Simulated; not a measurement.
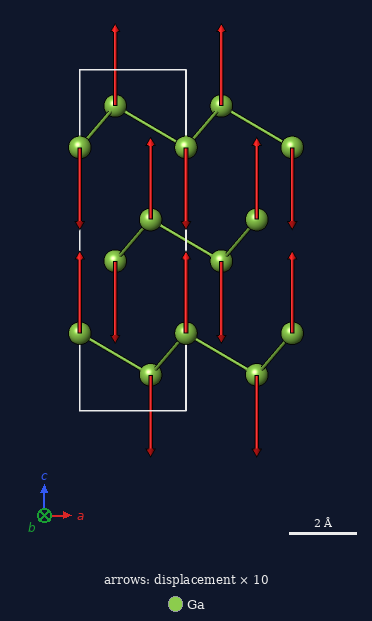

A relaxation of crystalline Ga (built on the grey arsenic (A7)_166 type) (coarse preliminary run). The starting structure is drawn; red arrows show the displacements (the part carried along by the change of the cell is left out), 10 times their true length.

A ball-and-stick model of the conventional cell (3 times the calculation's cell), repeated 2 × 1 × 1 with one cell outlined, seen along the b axis. Lengths and directions refer to the drawn axes.

Case: grey arsenic (A7) type (R-3m, No. 166).

Level of theory: DFT PBE, scalar-relativistic, plane waves, PAW. Settings: plane-wave cutoff 420 eV; k-point mesh 6 × 6 × 6; occupations gaussian; smearing width 0.1 eV; no spin polarisation; cell and atoms relaxed; force threshold 0.04 eV/Å; at most 70 steps.

Describe the change and its energy.

The largest moves relative to the cell, 0.25 Å, are those of Ga atoms. Cell: a = b 3.682 → 3.493 Å (−5.1 %), c 10.242 → 11.161 Å (+9.0 %). Volume −2.0 %. Some distances before and after: Ga–Ga 3.036 → 2.745 Å, Ga–Ga 2.465 → 2.742 Å. Among the angles between lasting bonds that change: Ga–Ga–Ga 96.7° → 79.1°. The space group stays R-3m (No. 166). The energy falls by 0.501 eV per cell of the calculation in 7 accepted moves (10 points after the start). The largest force component goes from 1.7 to 0.014 eV/Å. The pressure goes from 4.94 to −0.20 GPa. The line search rejected the trial steps at points 7, 8 of the run, counted from 0. The SCF was repeated once at an unchanged geometry on a basis and grid sized afresh for the cell, which shifted the energy by less than 0.05 meV per cell of the calculation at most. The run took of the order of 5 core-seconds on a shared host.
